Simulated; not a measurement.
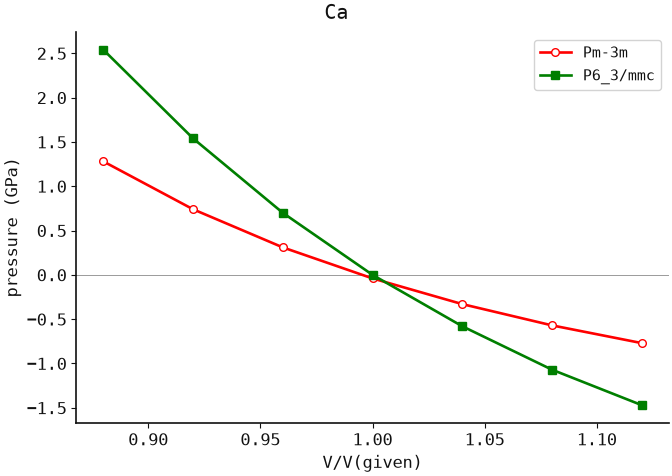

The picture above shows the pressure against V/V(given), with one curve for each structure, for Ca.

How it was computed, with an electronic-structure code: plane-wave DFT, scalar-relativistic PAW made under PBE with cores redone for the functional, no dispersion; the given relaxed cell is scaled uniformly, energy at zero smearing counts from the unscaled cell, pressure at the given Fermi-Dirac smearing is positive in compression. Level: BLYP, no spin polarisation.

| setting | value |
| --- | --- |
| wave cutoff | 420 eV |
| smearing width | 0.1 eV |

Settings that differ: Pm-3m: k mesh 10×10×10; P6_3/mmc: k mesh 11×11×6; V(given) differs: Pm-3m 45.55 Å³/atom, P6_3/mmc 42.87 Å³/atom.

**Order the curves by fitted bulk modulus, smallest first.**

Pm-3m 8.3, P6_3/mmc 16.0 GPa.

**For Pm-3m: how does the pressure vary with V/V(given)?**

It falls from 1.28 GPa at V/V(given) 0.88 to −0.77 GPa at 1.12, and changes sign near 1.00.

**For P6_3/mmc: read off the course of the pressure.**

It falls from 2.54 GPa at V/V(given) 0.88 to −1.47 GPa at 1.12, and changes sign near 1.00.

Time and hardware: 14 timed runs behind this (BLYP equation of state) needed 0.36 to 2.3 s of wall time each (median 1.1 s), on 2 threads of Intel Xeon 6975P-C (Granite Rapids) or Intel Xeon Platinum 8488C (Sapphire Rapids). The hosts were shared with other jobs. The program was a development build.
